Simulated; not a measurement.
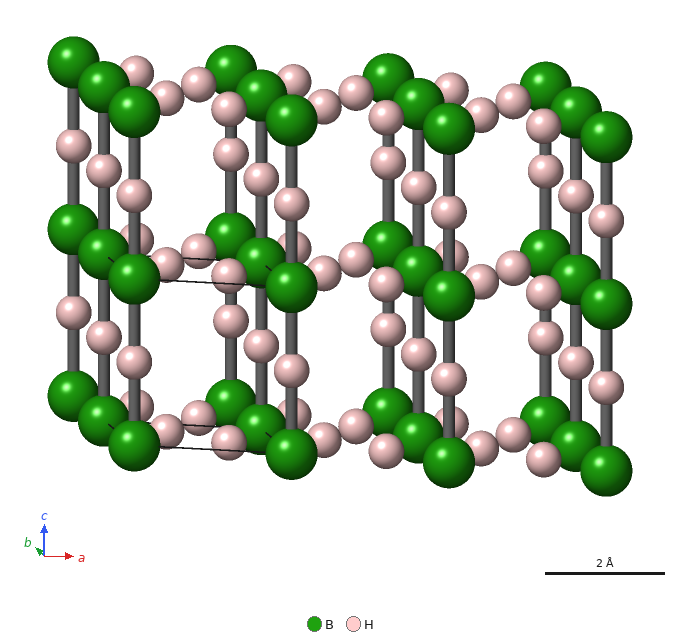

Figure 1. The structure as given in the input (ball-and-stick view of the cell of the calculation, repeated 3 × 2 × 2, seen slightly off an axis).

## Run report: BH$_{3}$, geometry relaxation

The run: geometry relaxation of BH$_{3}$ (P6/mmm, 4 atoms in the cell). Method and program: DFT PBE, scalar-relativistic, plane waves, PAW, no spin polarisation.

The structure was made by swapping elements on the sites of another compound; it need not be a known phase. It belongs to a series of runs on one base structure; here: Li3N type (P6/mmm, No. 191).

## Input
```yaml
crystal:
  lattice:
    - [2.8072175565, 0.0, 0.0]
    - [-1.4036087782, 2.4311217178, 0.0]
    - [0.0, 0.0, 2.8356178854]
  atoms:
    - { symbol: B, position: [0.0, 0.0, 0.0] }
    - { symbol: H, position: [0.0, 0.0, 0.5] }
    - { symbol: H, position: [0.3333333333, 0.6666666667, 0.0] }
    - { symbol: H, position: [0.6666666667, 0.3333333333, 0.0] }
basis:
  ecutwfc: 420
kpoints:
  mp_grid: { grid: [18, 18, 16] }
hamiltonian:
  xc: pbe
scf:
  occupations: { method: gaussian, width: 0.1 }
output:
  forces: true
  stress: true
  eigenvalues: true
  write_density: true
  write_potential: true
  elf: true
  volumetric_format: npy
relax:
  adjacent_minimum: "off"
  f_tol: 0.01
  max_steps: 80
  cell: { stress_tol: 0.05 }
```

Machine: 1 thread of Intel Xeon (Granite Rapids), 192 GiB of memory available, shared host.

Launch command:
```bash
dft run input.yaml --threads 1 --pin off --max-ram 2560MiB --backend cpu --events-out ev --progress --plain --runs-dir out
```

## What the program printed
```
Engine: dft, x86_64-unknown-linux-gnu
Pseudopotentials: kind: paw
Pseudopotential: B, paw, valence charge 3, recommended cutoff 420 eV (normal), B.paw
Pseudopotential: H, paw, valence charge 1, recommended cutoff 420 eV (normal), H.paw
Functional definition: PBE
  parameter kappa = 0.804
  parameter beta = 0.06672455060314922
  exchange = pbe_x(kappa = kappa, mu = beta*pi^2/3)
  correlation = pbe_c(beta = beta)
Crystal: 4 atoms, lattice volume = 19.352 Å³
Basis set: ecut = 420 eV, 393 PW (Γ), exchange–correlation on 40×40×40 points (8 copies of the dense FFT grid, shifted against one another)
Bands: 7, of which v1, the nominal top of the filled ones, is band 3 counted from 1 (2 counted from 0)
Symmetry: 24 space group operations
Space group: P6/mmm (ITA 191), of the structure as read, at distance tolerance 2.7e-5 Å
k-points: 333 of 5184
Non-local potential: B, projectors of the file, l = 0: 2, l = 1: 2, l = 2: 1
Non-local potential: H, projectors of the file, l = 0: 2, l = 1: 1
PAW form: soft (Blöchl's): semilocal exchange-correlation on the pseudo side does not see the compensation charge
PAW one-centre angular grid: B, 110 points (default); XC on 64 Gauss nodes
PAW one-centre angular grid: H, 110 points (default); XC on 64 Gauss nodes
Initial density: superposition of atomic densities (neutral atoms: chi_scale 0, normalization atom), corrected by the library's trained network
Initial wavefunctions: pseudopotential atomic-orbital guess
Functional: x = pbe(κ = 0.804, μ = 0.2195149727645171), c = pbe(β = 0.06672455060314922)
SCF iter   1: F=—  HF=-200.252157 eV  |F-HF|=—  |Δ(HF+E_count)|=         —  Δρ=5.79e-3  dr2=4.62e-3  ethr=1.77e-3  ⟨swp⟩=4.0  Hψ=15960  notcnv=0
preconditioner: auto → none  [metal: Δε(μ)=0.025 eV  Ē_g=13.597 eV  σ=0.100 eV  W_gap=0.14  n_scr=2 (ndim 8)  ℏωp=20.7 eV  f_vac=0.000  D(μ)=0.51/eV (n_scr^D=0)  sad-step TF]
SCF iter   2: F=—  HF=-200.252495 eV  |F-HF|=—  |Δ(HF+E_count)|=   3.38e-4  Δρ=3.35e-3  dr2=1.57e-3  ethr=7.69e-5  ⟨swp⟩=1.0  Hψ=4995  notcnv=0
SCF iter   3: F=—  HF=-200.252665 eV  |F-HF|=—  |Δ(HF+E_count)|=   1.70e-4  Δρ=3.03e-4  dr2=1.45e-5  ethr=2.62e-5  ⟨swp⟩=2.4  Hψ=3063  notcnv=0
SCF iter   4: F=—  HF=-200.252669 eV  |F-HF|=—  |Δ(HF+E_count)|=   4.37e-6  Δρ=7.18e-5  dr2=8.76e-7  ethr=2.41e-7  ⟨swp⟩=2.3  Hψ=3226  notcnv=0
iter 5 did not close the SCF: its close was put off for the readings that it lacked (scf_convergence_deferred on its scf_iter line)
SCF iter   5: F=-200.252670 eV  HF=-200.252670 eV  |F-HF|=1.53e-8  |Δ(HF+E_count)|=   3.27e-7  Δρ=1.07e-5  dr2=1.12e-8  ethr=1.46e-8  ⟨swp⟩=2.3  Hψ=3220  notcnv=0
SCF iter   6: F=-200.252670 eV  HF=-200.252670 eV  |F-HF|=1.77e-10  |Δ(HF+E_count)|=   1.85e-8  Δρ=1.06e-6  dr2=1.09e-10  ethr=1.86e-10  ⟨swp⟩=5.4  Hψ=11162  notcnv=0
SCF 1 converged in 6 iterations: F = -200.252670 eV  dr2 = 1.09e-10
  greatest PAW one-centre occupation: 0.542 electrons in one spin orbital (limit 2), on the B atom at site 0 (counted from 0), in its partial waves of l = 0
relax step   1: F+E_penalty+E_count = -200.25266967 eV  Δ(F+E_penalty+E_count) = +0.000e0 eV  max|allowed force component| = 7.806e-18 eV/Å  Δτ_max = 0.0000 Å  P = +0.132 GPa  Ω = 19.352 Å³  (6 SCF iters, dr2 threshold 1.00e-7 eV, accepted)
Crystal: 4 atoms, lattice volume = 19.371 Å³
Initial density: handed on by an earlier stage of this run
Initial wavefunctions: those handed on with the density
iter 1 solved again at ethr=5.50e-8 eV; its pass at ethr=3.10e-3 eV (dr2=3.30e-6 eV) is discarded
SCF iter   1: F=—  HF=-200.252707 eV  |F-HF|=—  |Δ(HF+E_count)|=         —  Δρ=1.79e-4  dr2=3.80e-6  ethr=5.50e-8  ⟨swp⟩=2.1  Hψ=19725  notcnv=0
preconditioner: auto → none  [metal: Δε(μ)=0.026 eV  Ē_g=13.584 eV  σ=0.100 eV  W_gap=0.15  n_scr=2 (ndim 8)  ℏωp=20.7 eV  f_vac=0.000  D(μ)=0.52/eV (n_scr^D=0)]
SCF iter   2: F=—  HF=-200.252710 eV  |F-HF|=—  |Δ(HF+E_count)|=   3.45e-6  Δρ=7.48e-5  dr2=4.69e-7  ethr=5.50e-8  ⟨swp⟩=2.0  Hψ=2805  notcnv=0
SCF iter   3: F=-200.252710 eV  HF=-200.252710 eV  |F-HF|=2.42e-8  |Δ(HF+E_count)|=   2.87e-7  Δρ=1.81e-5  dr2=2.46e-8  ethr=6.67e-9  ⟨swp⟩=8.4  Hψ=13880  notcnv=0
SCF 2 converged in 3 iterations: F = -200.252710 eV  dr2 = 2.46e-8
relax step   2: F+E_penalty+E_count = -200.25271049 eV  Δ(F+E_penalty+E_count) = -4.082e-5 eV  max|allowed force component| = 9.107e-18 eV/Å  Δτ_max = 0.0000 Å  P = +0.026 GPa  Ω = 19.371 Å³  energy of the carried Pulay correction = -6.421e-5 eV  (3 SCF iters, dr2 threshold 4.00e-7 eV, accepted)
Crystal: 4 atoms, lattice volume = 19.375 Å³
iter 1 solved again at ethr=3.26e-8 eV; its pass at ethr=3.10e-3 eV (dr2=1.96e-6 eV) is discarded
SCF iter   1: F=—  HF=-200.252712 eV  |F-HF|=—  |Δ(HF+E_count)|=         —  Δρ=1.56e-4  dr2=2.29e-6  ethr=3.26e-8  ⟨swp⟩=2.1  Hψ=19725  notcnv=0
preconditioner: auto → none  [metal: Δε(μ)=0.027 eV  Ē_g=13.581 eV  σ=0.100 eV  W_gap=0.15  n_scr=2 (ndim 8)  ℏωp=20.7 eV  f_vac=0.000  D(μ)=0.51/eV (n_scr^D=0)]
SCF iter   2: F=—  HF=-200.252715 eV  |F-HF|=—  |Δ(HF+E_count)|=   3.78e-6  Δρ=6.60e-5  dr2=3.08e-7  ethr=3.26e-8  ⟨swp⟩=1.9  Hψ=2800  notcnv=0
SCF iter   3: F=-200.252716 eV  HF=-200.252716 eV  |F-HF|=1.71e-8  |Δ(HF+E_count)|=   2.46e-7  Δρ=1.51e-5  dr2=1.56e-8  ethr=2.45e-9  ⟨swp⟩=7.9  Hψ=12569  notcnv=0
SCF 3 converged in 3 iterations: F = -200.252716 eV  dr2 = 1.56e-8
relax step   3: F+E_penalty+E_count = -200.25271558 eV  Δ(F+E_penalty+E_count) = -5.092e-6 eV  max|allowed force component| = 5.493e-18 eV/Å  Δτ_max = 0.0000 Å  P = +0.008 GPa  Ω = 19.375 Å³  energy of the carried Pulay correction = -8.211e-5 eV  (3 SCF iters, dr2 threshold 1.47e-7 eV, accepted)
Initial wavefunctions: pseudopotential atomic-orbital guess (no wavefunctions were taken with the density)
iter 1 solved again at ethr=6.67e-9 eV; its pass at ethr=3.10e-3 eV (dr2=4.00e-7 eV) is discarded
SCF iter   1: F=—  HF=-200.252804 eV  |F-HF|=—  |Δ(HF+E_count)|=         —  Δρ=2.12e-5  dr2=2.10e-8  ethr=6.67e-9  ⟨swp⟩=3.0  Hψ=23036  notcnv=0
SCF iter   2: F=—  HF=-200.252807 eV  |F-HF|=—  |Δ(HF+E_count)|=   3.65e-6  Δρ=1.10e-5  dr2=5.77e-9  ethr=3.50e-10  ⟨swp⟩=1.6  Hψ=2658  notcnv=0
SCF iter   3: F=-200.252807 eV  HF=-200.252807 eV  |F-HF|=7.79e-12  |Δ(HF+E_count)|=   1.15e-8  Δρ=3.50e-7  dr2=1.77e-11  ethr=1.00e-12  ⟨swp⟩=4.3  Hψ=9658  notcnv=0
SCF 4 converged in 3 iterations: F = -200.252807 eV  dr2 = 1.77e-11
relax step   4: F+E_penalty+E_count = -200.25280747 eV  Δ(F+E_penalty+E_count) = -9.189e-5 eV  max|allowed force component| = 6.216e-18 eV/Å  Δτ_max = 0.0000 Å  P = +0.011 GPa  Ω = 19.375 Å³  stress off target by 1.47e-2 GPa  SCF on the basis re-selected at this cell (its energy is not comparable with the rows above)  (3 SCF iters)
```

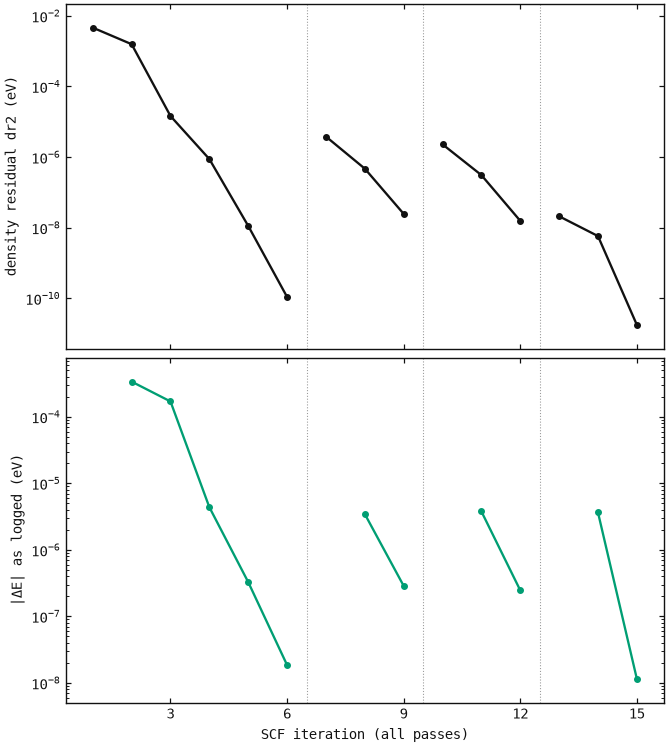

Figure 2. Convergence of the self-consistent field: density residual dr2 and size of the energy change against the SCF iteration. The dotted lines part the SCF passes of the relaxation: geometry steps, rejected trials and re-solves on a re-selected basis. The passes take 6, 3, 3 and 3 iterations.

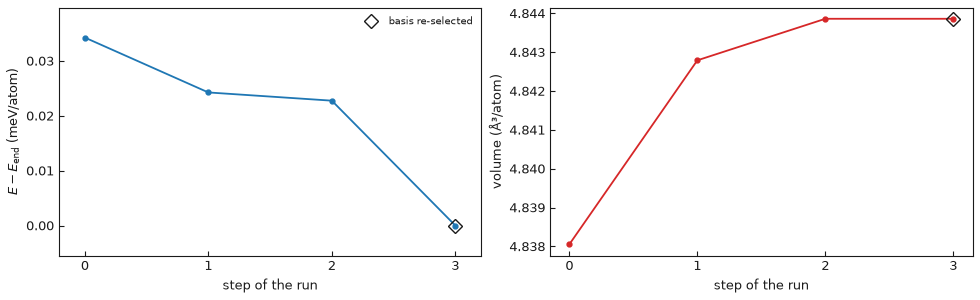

Figure 3. Progress of the relaxation, step by step (the first geometry is step 0 here and step 1 in the log). The atoms keep their places relative to the cell (all moves are under 0.005 Å). After 2 geometry steps the energy has fallen by next to nothing (0.0 meV per atom). All forces vanish by symmetry, so only the cell relaxes. Pressure: 0.13 GPa at the start and 0.01 GPa at the end. A last SCF at the same geometry on a re-selected plane-wave basis shifts the energy by next to nothing (0.0 meV per atom).

```
basis re-selected at this cell: Δ(F+E_penalty+E_count) = -9.189e-5 eV, ΔP = +0.003 GPa vs the last step (what re-selecting the basis moved, of the pressure what is left beyond the Pulay correction that the steps carried, after the strain that the cell walked since its last selection, with what the two solves' SCF thresholds leave and, on support functions, any second-order correction that the steps lacked; it is no measure of the basis error at this ecutwfc). This SCF's stress stands 1.47e-2 GPa from its target on what of the cell is left free (relax.cell.stress_tol is 5.00e-2 GPa) and its largest allowed force component is 6.22e-18 eV/Å (relax.f_tol is 1.00e-2 eV/Å): within both
SCF converged after 3 iterations
Free energy (F): -200.252807 eV
Harris-Foulkes:  -200.252807 eV  (|F-HF|=7.79e-12)
Internal energy: -200.250240 eV  (E = F + TS)
E sigma→0 (E₀):  -200.251524 eV
Entropy (-TS):   -0.002567 eV (-0.642 meV/atom)
Fermi energy:    4.947021 eV
--- Per-component energies (eV) ---
  E_band       = -11.411659
  E_kinetic    = 84.327909
  E_local      = -59.594622  (includes V_loc(G=0)·N_el)
  E_nonlocal   = 17.009366
  E_hartree    = 11.304755
  E_xc         = -57.915524
  E_vxc        = -71.598835  (∫ρ·V_xc dr)
  E_paw        = -79.738147  (= ΣΔE_a)
  E_vpaw       = -4.161750  (= ΣTr[D̂ρ^β])
  E_aug_tail   = -0.003247  (compensation charges beyond the density's cutoff)
  E_ewald      = -115.640731
  E_smearing   = -0.002567  (= −TS)
  E_closure    = 0.000000  (closes the sum)
  Σ components = -200.252807   (vs F -200.252807, Δ=0.00e0)
--- Forces (eV/Å), atoms counted from 1 ---
  atom   1  B      0.00000000    -0.00000000     0.00000000
  atom   2  H      0.00000000    -0.00000000     0.00000000
  atom   3  H      0.00000000     0.00000000     0.00000000
  atom   4  H     -0.00000000    -0.00000000    -0.00000000
  max |Σ_I F_I| component: 2.31e-18 eV/Å
--- Stress (GPa, compression-positive) ---
        0.014704       0.000000       0.000000
        0.000000       0.014704       0.000000
        0.000000       0.000000       0.002345
  P = ⅓ Tr σ = 0.0106 GPa (0.106 kbar)
--- Band table (eV; the first three rows and the last of 333) ---
  k-point 0: bands = ["-10.2612", "4.5116", "6.2657", "8.7650", "8.7650", "10.6418", "16.7300"]
  k-point 1: bands = ["-10.2059", "3.5213", "7.2860", "8.7945", "8.7945", "10.6635", "16.8030"]
  k-point 2: bands = ["-10.0411", "2.0365", "8.8479", "8.8799", "8.8799", "10.7266", "17.0176"]
  k-point 332: bands = ["-1.5913", "-1.5319", "-1.5319", "1.3160", "10.7085", "10.7085", "17.1137"]
--- Relaxed structure (3 steps of the walk, 3 accepted, 1 SCFs on fresh bases) ---
  F+E_penalty+E_count = -200.25280747 eV   max|allowed force component| = 6.216e-18 eV/Å   (the final SCF, on the basis selected at the relaxed cell)
  cell:  # Å, volume = 19.3754 Å³
    - [2.81132202905656, -2.890975800703163e-11, -1.34250260617907e-33]
    - [-1.4056610145032433, 2.4346762953962493, 2.061947584365101e-34]
    - [-1.3560845658506917e-33, -5.4243382634027675e-34, 2.8307380782187064]
  atoms:
    - { symbol: B, position: [-4.920720177620582e-34, -2.359058589866496e-34, 2.3435673159154306e-36] }
    - { symbol: H, position: [-4.991227692977504e-34, -2.371436684785434e-34, 0.5] }
    - { symbol: H, position: [0.3333333333333333, 0.6666666666666667, -2.602244085691003e-35] }
    - { symbol: H, position: [0.6666666666666667, 0.3333333333333333, 2.0672032456423834e-35] }
```

## Trajectory as extended XYZ (Å, eV, eV/Å), 4 frames, from step=1 to step=4
```
4
Lattice="2.8072 0.0000 0.0000 -1.4036 2.4311 0.0000 0.0000 0.0000 2.8356" Properties=species:S:1:pos:R:3:forces:R:3 step=1 energy=-200.25267 pressure_GPa=0.13
B     0.0000    0.0000    0.0000    0.0000   0.0000   0.0000
H     0.0000    0.0000    1.4178    0.0000   0.0000   0.0000
H     0.0000    1.6207    0.0000    0.0000   0.0000   0.0000
H     1.4036    0.8104    0.0000    0.0000   0.0000   0.0000
4
Lattice="2.8098 0.0000 0.0000 -1.4049 2.4334 0.0000 0.0000 0.0000 2.8332" Properties=species:S:1:pos:R:3:forces:R:3 step=2 energy=-200.25271 pressure_GPa=0.03
B     0.0000    0.0000    0.0000    0.0000   0.0000   0.0000
H     0.0000    0.0000    1.4166    0.0000   0.0000   0.0000
H     0.0000    1.6222    0.0000    0.0000   0.0000   0.0000
H     1.4049    0.8111    0.0000    0.0000   0.0000   0.0000
4
Lattice="2.8113 0.0000 0.0000 -1.4057 2.4347 0.0000 0.0000 0.0000 2.8307" Properties=species:S:1:pos:R:3:forces:R:3 step=3 energy=-200.25272 pressure_GPa=0.01
B     0.0000    0.0000    0.0000    0.0000   0.0000   0.0000
H     0.0000    0.0000    1.4154    0.0000   0.0000   0.0000
H     0.0000    1.6231    0.0000    0.0000   0.0000   0.0000
H     1.4057    0.8116    0.0000    0.0000   0.0000   0.0000
4
Lattice="2.8113 0.0000 0.0000 -1.4057 2.4347 0.0000 0.0000 0.0000 2.8307" Properties=species:S:1:pos:R:3:forces:R:3 step=4 energy=-200.25281 pressure_GPa=0.01
B     0.0000    0.0000    0.0000    0.0000   0.0000   0.0000
H     0.0000    0.0000    1.4154    0.0000   0.0000   0.0000
H     0.0000    1.6231    0.0000    0.0000   0.0000   0.0000
H     1.4057    0.8116    0.0000    0.0000   0.0000   0.0000
```

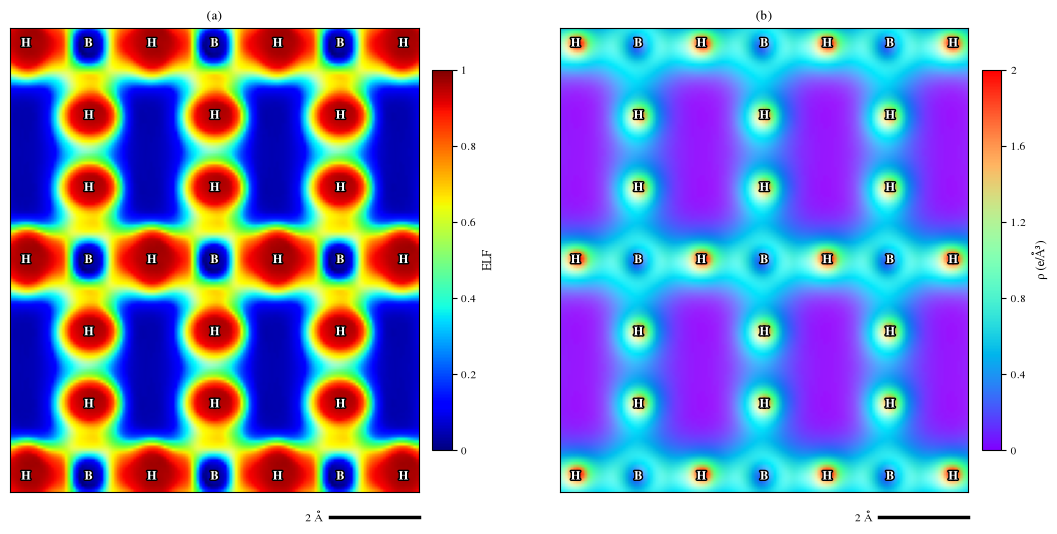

Figure 4. (a) electron localisation function; (b) valence electron density on the (110) plane of the conventional cell. Atoms in the plane: B and H. B–H (1.42 Å): the density is about 0.74 e/Å³ at the midpoint; the ELF climbs to about 1 towards the hydrogen, as it does in any bond to H. Away from the nuclei the density in this plane falls to 0.04 e/Å³ at its lowest. The fields are those of the smooth PAW valence density.

## Key numbers

```csv
quantity,value
outcome,converged
space group (tolerance 0.01 Å),P6/mmm (191)
electrons treated,6
free energy,−200.2528 eV
Fermi energy,4.947 eV
gap on the k-point mesh,none (metallic)
pressure,0.01 GPa
final volume,19.38 Å³
largest force (length of the vector) at the end,under 0.001 eV/Å
final cell,"a = 2.811 Å, b = 2.811 Å, c = 2.831 Å, α = 90.00°, β = 90.00°, γ = 120.00°"
wall time,7.1 s
peak memory,0.38 GiB
```
